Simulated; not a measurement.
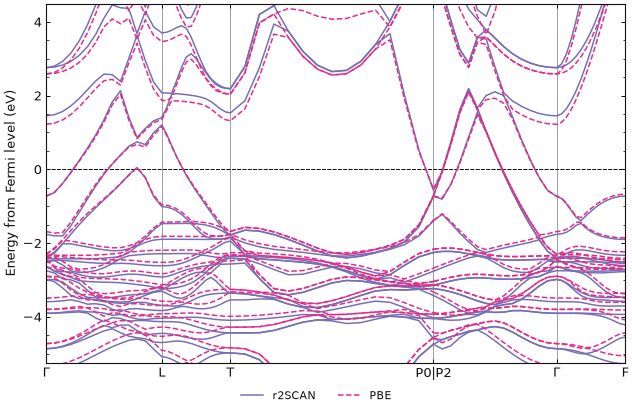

Band structures of AlCu₃, space group R-3m, 4 atoms in the cell, by two methods on the same cell. Each is counted from its own Fermi level.

### How do the methods compare?

Both give a metal. The 3 bands that come within 1 eV of the Fermi level differ by 0.07 eV on average and by 0.27 eV at most (between T and P0).

Settings. r2SCAN: DFT r2SCAN, scalar-relativistic, plane waves, PAW, no spin polarisation, 18×18×18 k mesh, 500 eV cutoff, Gaussian smearing of 0.1 eV. PBE: DFT PBE, scalar-relativistic, plane waves, PAW, no spin polarisation, 18×18×18 k mesh, 420 eV cutoff, Gaussian smearing of 0.1 eV.

The structure is an invented one, so it need not be a known or stable phase.

Wall times with 4 atoms in the input: PBE single point, 3.4 min; r2SCAN single point, 6.3 min. They ran on one thread of Arm Neoverse V1. This isn't a like-for-like benchmark. The hosts were shared, so the times are rough. The program was a development build.
